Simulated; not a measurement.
Run report: C, GW calculation

System: C (P6₃/mmc, 4 atoms in the cell).
Method: G0W0 on PBE, plane waves, PAW, no spin polarisation.

The structure was built on a prototype by a generator. The geometry comes from this level: r2SCAN. It belongs to a series of runs on one base structure; here: bands and screening cutoff.

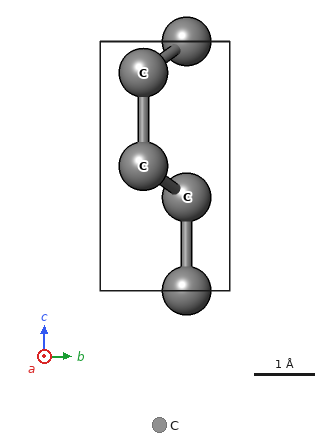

Fig. 1: The input geometry (ball-and-stick view of the cell of the calculation, along the a axis).

## The input
```yaml
crystal:
  lattice:
    - [2.5031953733, 0.0, 0.0]
    - [-1.2515976866, 2.1678307839, 0.0]
    - [0.0, 0.0, 4.1688692751]
  atoms:
    - { symbol: C, position: [0.3333333333, 0.6666666667, 0.0002313174] }
    - { symbol: C, position: [0.6666666667, 0.3333333333, 0.5002313174] }
    - { symbol: C, position: [0.3333333333, 0.6666666667, 0.3747686826] }
    - { symbol: C, position: [0.6666666667, 0.3333333333, 0.8747686826] }
kpoints:
  mp_grid: { grid: [6, 6, 4] }
hamiltonian:
  xc: pbe
scf:
  occupations: { method: fixed }
gw:
  n_empty_bands: 85
  ecut_chi: 140
  qp_bands: [v2, c2]
  qp_kpoints: band_edges
  screening: { model: contour_deformation }
```

Hardware: 2 threads of an x86-64 CPU, shared host.

Launch command:
```bash
dft run input.yaml --threads 2 --pin off --max-ram 3686MiB --backend cpu --events-out ev --progress --plain --runs-dir out
```

## What the program printed
```
Engine: dft, x86_64-unknown-linux-gnu
Pseudopotentials: kind: paw
Pseudopotential: C, paw, valence charge 4, recommended cutoff 420 eV (normal), C.paw
Functional definition: PBE
  parameter kappa = 0.804
  parameter beta = 0.06672455060314922
  exchange = pbe_x(kappa = kappa, mu = beta*pi^2/3)
  correlation = pbe_c(beta = beta)
Crystal: 4 atoms, lattice volume = 22.622 Å³
Basis set: ecut = 420 eV, 427 PW (Γ)
Bands: 12, of which v1, the nominal top of the filled ones, is band 8 counted from 1 (7 counted from 0)
Symmetry: 24 space group operations
Space group: P63/mmc (ITA 194), of the structure as read, at distance tolerance 2.8e-5 Å
k-points: 21 of 144
Non-local potential: C, projectors of the file, l = 0: 2, l = 1: 2, l = 2: 1
PAW form: soft (Blöchl's): semilocal exchange-correlation on the pseudo side does not see the compensation charge
PAW one-centre angular grid: C, 110 points (default); XC on 64 Gauss nodes
Initial density: superposition of atomic densities (neutral atoms: chi_scale 0, normalization atom), corrected by the library's trained network
Initial wavefunctions: pseudopotential atomic-orbital guess
Functional: x = pbe(κ = 0.804, μ = 0.2195149727645171), c = pbe(β = 0.06672455060314922)
SCF iter   1: F=—  HF=-1003.119937 eV  |F-HF|=—  |Δ(HF+E_count)|=         —  Δρ=4.15e-3  dr2=1.82e-3  ethr=1.77e-3  ⟨swp⟩=4.6  Hψ=1287  notcnv=0  defer=31
preconditioner: auto → none  [insulator: Δε(μ)=3.327 eV  Ē_g=16.993 eV  n_scr=2 (ndim 8)  ℏωp=31.2 eV  f_vac=0.000  ε∞_Penn≈4.4]
SCF iter   2: F=—  HF=-1003.119415 eV  |F-HF|=—  |Δ(HF+E_count)|=   5.22e-4  Δρ=1.84e-3  dr2=2.81e-4  ethr=1.13e-5  ⟨swp⟩=2.4  Hψ=550  notcnv=0  defer=38
SCF iter   3: F=—  HF=-1003.119471 eV  |F-HF|=—  |Δ(HF+E_count)|=   5.55e-5  Δρ=2.48e-4  dr2=3.44e-6  ethr=1.76e-6  ⟨swp⟩=2.4  Hψ=426  notcnv=0  defer=33
iter 4 did not close the SCF: its close was put off for the readings that it lacked (scf_convergence_deferred on its scf_iter line)
SCF iter   4: F=-1003.119474 eV  HF=-1003.119474 eV  |F-HF|=4.64e-8  |Δ(HF+E_count)|=   3.01e-6  Δρ=2.24e-5  dr2=9.98e-8  ethr=2.15e-8  ⟨swp⟩=2.6  Hψ=425  notcnv=0  defer=3
iter 5 did not close the SCF: its close was put off for the readings that it lacked (scf_convergence_deferred on its scf_iter line)
SCF iter   5: F=-1003.119474 eV  HF=-1003.119474 eV  |F-HF|=7.09e-11  |Δ(HF+E_count)|=   3.08e-8  Δρ=4.73e-6  dr2=3.91e-9  ethr=6.24e-10  ⟨swp⟩=2.4  Hψ=422  notcnv=0  defer=3
SCF iter   6: F=-1003.119474 eV  HF=-1003.119474 eV  |F-HF|=1.73e-11  |Δ(HF+E_count)|=  4.82e-10  Δρ=6.05e-7  dr2=4.82e-11  ethr=2.44e-11  ⟨swp⟩=3.1  Hψ=1087  notcnv=0
SCF 1 converged in 6 iterations: F = -1003.119474 eV  dr2 = 4.82e-11
  greatest PAW one-centre occupation: 0.645 electrons in one spin orbital (limit 2), on the C atom at site 3 (counted from 0), in its partial waves of l = 0
```

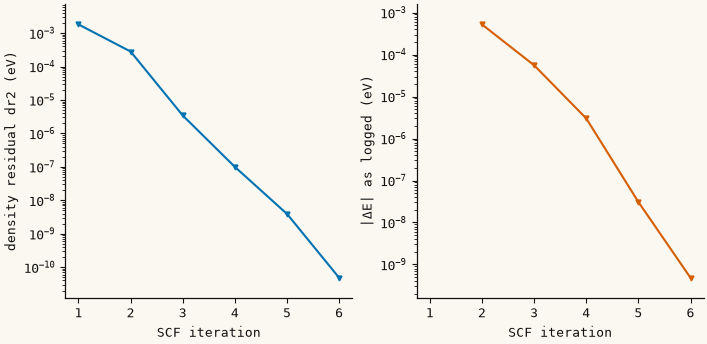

Fig. 2: Convergence of the self-consistent field: density residual dr2 and size of the energy change against the SCF iteration. The residual falls at every step.

```
NSCF: frozen V_eff on 21 k-points
G₀W₀ screening: q 1/21
G₀W₀ screening: q 2/21 (q-point 17)
G₀W₀ screening: q 3/21 (q-point 5)
G₀W₀ screening: q 4/21 (q-point 8)
G₀W₀ screening: q 5/21 (q-point 14)
G₀W₀ screening: q 6/21 (q-point 16)
G₀W₀ screening: q 7/21 (q-point 18)
G₀W₀ screening: q 8/21 (q-point 4)
G₀W₀ screening: q 9/21 (q-point 6)
G₀W₀ screening: q 10/21 (q-point 7)
G₀W₀ screening: q 11/21 (q-point 9)
G₀W₀ screening: q 12/21 (q-point 11)
G₀W₀ screening: q 13/21
G₀W₀ screening: q 14/21 (q-point 15)
G₀W₀ screening: q 15/21 (q-point 20)
G₀W₀ screening: q 16/21 (q-point 10)
G₀W₀ screening: q 17/21 (q-point 12)
G₀W₀ screening: q 18/21 (q-point 2)
G₀W₀ screening: q 19/21
G₀W₀ screening: q 20/21 (q-point 21)
G₀W₀ screening: q 21/21 (q-point 3)
G₀W₀ self-energy: k 1/11
G₀W₀ self-energy: k 2/11
G₀W₀ self-energy: k 3/11
G₀W₀ self-energy: k 4/11
G₀W₀ self-energy: k 5/11
G₀W₀ self-energy: k 6/11
G₀W₀ self-energy: k 7/11
G₀W₀ self-energy: k 8/11
G₀W₀ self-energy: k 9/11
G₀W₀ self-energy: k 10/11
G₀W₀ self-energy: k 11/11
SCF converged after 6 iterations
Free energy (F): -1003.119474 eV
Harris-Foulkes:  -1003.119474 eV  (|F-HF|=1.73e-11)
Internal energy: -1003.119474 eV  (E = F + TS)
E sigma→0 (E₀):  -1003.119474 eV
Fermi energy:    13.657203 eV
--- Per-component energies (eV) ---
  E_band       = 70.016308
  E_kinetic    = 369.617226
  E_local      = -246.280250  (includes V_loc(G=0)·N_el)
  E_nonlocal   = 106.782509
  E_hartree    = 54.352868
  E_xc         = -195.015452
  E_vxc        = -242.116999  (∫ρ·V_xc dr)
  E_paw        = -396.921870  (= ΣΔE_a)
  E_vpaw       = -26.692005  (= ΣTr[D̂ρ^β])
  E_aug_tail   = 0.000034  (compensation charges beyond the density's cutoff)
  E_ewald      = -695.654539
  E_smearing   = -0.000000  (= −TS)
  E_closure    = 0.000000  (closes the sum)
  Σ components = -1003.119474   (vs F -1003.119474, Δ=0.00e0)
--- Band table (eV; the first three rows and the last of 21) ---
  k-point 0: bands = ["-8.1709", "-2.5876", "-0.0661", "10.5676", "10.5676", "13.1788", "13.6572", "13.6572", "18.6514", "18.6514", "19.0008", "21.8246"]
  k-point 1: bands = ["-7.7488", "-4.4820", "2.5428", "10.7804", "10.8958", "10.8958", "12.9942", "12.9942", "19.3934", "19.3934", "20.2077", "21.7425"]
  k-point 2: bands = ["-6.4955", "-6.4955", "6.5991", "6.5991", "11.8044", "11.8044", "11.8044", "11.8044", "20.9314", "20.9314", "20.9314", "20.9314"]
  k-point 20: bands = ["0.0460", "0.0460", "1.1350", "1.1350", "4.1034", "4.1034", "9.3415", "9.3415", "21.0950", "21.0950", "22.7352", "22.7352"]
--- G₀W₀: contour deformation, 6 samples at zero and on the imaginary axis and 1 off it, 144 q-points, 85 empty bands' worth ---
  eigenvalues of the whole cell's RPA ε∞ on this k-mesh (on a slab, of 1 + 4πα/V) = 5.6134, 5.6134, 5.7010; static W/v taken at q = 0 is 0.177394
  bands read: the sum over 93 bands ends inside a degenerate multiplet in 7 slots, whose members it reads at an even weight; the widest, k=2: bands 93 to 96 (counted from 1) at 1/4 each
  gw.qp_kpoints: band_edges: 11 of 21 stored k-points solved, in 1 pass; an edge of the gap read off the rows below is read off those points alone
    valence top: of the k-points left out ik 1 came nearest to being solved in a further pass, in band 8 (counted from 1, as in the quasiparticle table): it holds the edge there only if its correction is more favourable than any solved in that band by at least 0.663 eV; those differ by 0.498 eV
    conduction bottom: of the k-points left out ik 10 came nearest to being solved in a further pass, in band 9 (counted from 1, as in the quasiparticle table): it holds the edge there only if its correction is more favourable than any solved in that band by at least 1.551 eV; those differ by 0.526 eV
    ik  band        ε_KS         Σx   Σc(E_QP)       V_xc       Z   E_QP_lin       E_QP  E_QP is
     0     7     13.6572   -20.3370     1.8725   -17.9520  0.8282    13.1438    13.1447  root
     0     8     13.6572   -20.3370     1.8725   -17.9520  0.8282    13.1438    13.1447  root
     0     9     18.6514    -9.9942    -5.0243   -16.1182  0.8299    19.7562    19.7510  root
     0    10     18.6514    -9.9942    -5.0243   -16.1182  0.8299    19.7562    19.7510  root
     3     7     12.2117   -19.9894     2.0111   -17.3850  0.8264    11.6170    11.6184  root
     3     8     12.5985   -20.4318     2.1604   -17.6821  0.8257    12.0079    12.0092  root
     3     9     18.7635    -9.9102    -5.0230   -15.8684  0.8321    19.7024    19.6986  root
     3    10     19.9185   -10.0500    -5.3786   -16.6177  0.8246    21.1145    21.1076  root
     5     7     10.7012   -20.5830     2.6681   -17.1839  0.8201     9.9677     9.9702  root
     5     8     10.7012   -20.5830     2.6681   -17.1839  0.8201     9.9677     9.9702  root
     5     9     20.2846    -9.6570    -5.4090   -16.0929  0.8280    21.3167    21.3115  root
     5    10     20.2846    -9.6570    -5.4090   -16.0929  0.8280    21.3167    21.3115  root
     6     7      9.7781   -20.1382     2.6973   -16.6491  0.8186     8.9832     8.9863  root
     6     8     11.0955   -20.7613     2.6351   -17.4148  0.8210    10.3818    10.3841  root
     6     9     18.4095    -9.5174    -4.9828   -15.2398  0.8372    19.1513    19.1490  root
     6    10     21.2993    -9.4032    -5.8015   -16.4390  0.8212    22.5423    22.5336  root
     7     7     10.0428   -20.5585     2.7739   -17.0085  0.8185     9.2637     9.2666  root
     7     8     10.4218   -20.7609     2.8027   -17.2000  0.8187     9.6609     9.6636  root
     7     9     18.4935    -9.7165    -4.9894   -15.4643  0.8362    19.2544    19.2519  root
     7    10     20.4456    -9.0797    -5.4809   -15.6066  0.8300    21.4971    21.4916  root
     8     7      9.1493   -20.8947     3.1564   -16.8914  0.8136     8.2985     8.3025  root
     8     8      9.1493   -20.8947     3.1564   -16.8914  0.8136     8.2985     8.3025  root
     8     9     19.3785    -9.5035    -5.1827   -15.5280  0.8340    20.2235    20.2203  root
     8    10     19.3785    -9.5035    -5.1827   -15.5280  0.8340    20.2235    20.2203  root
     9     7      7.6975   -19.9695     3.2339   -15.7946  0.8102     6.7509     6.7565  root
     9     8     10.5027   -20.9167     2.8256   -17.3331  0.8189     9.7419     9.7447  root
     9     9     18.1700    -9.2117    -4.9789   -14.8612  0.8400    18.8425    18.8406  root
     9    10     21.7605    -7.7994    -5.5906   -14.1895  0.8311    22.5634    22.5600  root
    11     7      8.8222   -21.1296     3.2380   -17.0136  0.8121     7.9398     7.9442  root
    11     8      8.8222   -21.1296     3.2380   -17.0136  0.8121     7.9398     7.9442  root
    11     9     19.5728    -9.0704    -5.2554   -15.1198  0.8355    20.3698    20.3669  root
    11    10     19.5728    -9.0704    -5.2554   -15.1198  0.8355    20.3698    20.3669  root
    17     7      9.0021   -20.9700     3.1572   -16.9545  0.8134     8.1398     8.1439  root
    17     8      9.0021   -20.9700     3.1572   -16.9545  0.8134     8.1398     8.1439  root
    17     9     20.6242    -9.4998    -5.4450   -15.8468  0.8296    21.5304    21.5262  root
    17    10     20.6242    -9.4998    -5.4450   -15.8468  0.8296    21.5304    21.5262  root
    18     7      6.4316   -20.8976     3.8276   -16.0603  0.7992     5.4139     5.4219  root
    18     8      6.6109   -20.8238     3.8098   -16.0037  0.8009     5.5927     5.6005  root
    18     9     16.9794    -7.6700    -4.6722   -12.9159  0.8482    17.5544    17.5532  root
    18    10     25.3400    -9.3087    -7.3098   -18.0078  0.7846    26.7506    26.7292  root
    20     7      9.3415   -21.0075     3.0889   -17.0884  0.8147     8.5076     8.5113  root
    20     8      9.3415   -21.0075     3.0889   -17.0884  0.8147     8.5076     8.5113  root
    20     9     21.0950    -9.8546    -5.6231   -16.4441  0.8259    22.0665    22.0615  root
    20    10     21.0950    -9.8546    -5.6231   -16.4441  0.8259    22.0665    22.0615  root
```

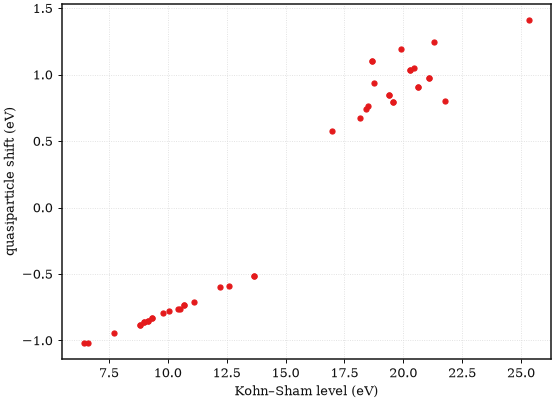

Fig. 3: Quasiparticle corrections (linearised) against the Kohn–Sham levels, for the bands and k-points computed. On this mesh the gap goes from 3.32 to 4.41 eV.

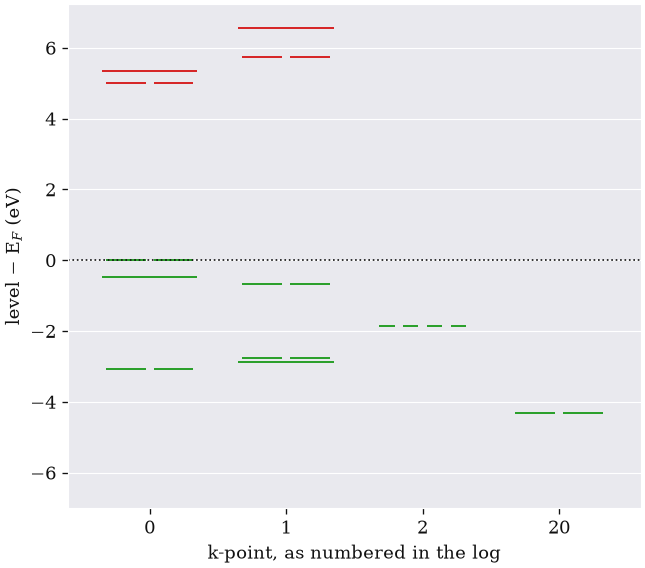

Fig. 4: Kohn–Sham levels near the Fermi level (dotted) at the few k-points that the log prints; levels within 0.02 eV of each other stand side by side. Among these points the highest filled and lowest empty levels are 4.99 eV apart; the gap on the full mesh, 3.32 eV, has an edge at a point that isn't printed.

## Results in brief

| quantity | value |
| --- | --- |
| outcome | converged |
| space group (tolerance 0.01 Å) | P6₃/mmc (194) |
| electrons treated | 16 |
| free energy | −1003.1195 eV |
| Fermi energy | 13.657 eV |
| gap on the k-point mesh | 3.32 eV |
| quasiparticle gap on the mesh | 4.41 eV |
| wall time | 8.6 s (CPU time 16 s) |
| peak memory | 0.33 GiB |

## Notes

The GW levels are not extrapolated in basis or mesh.
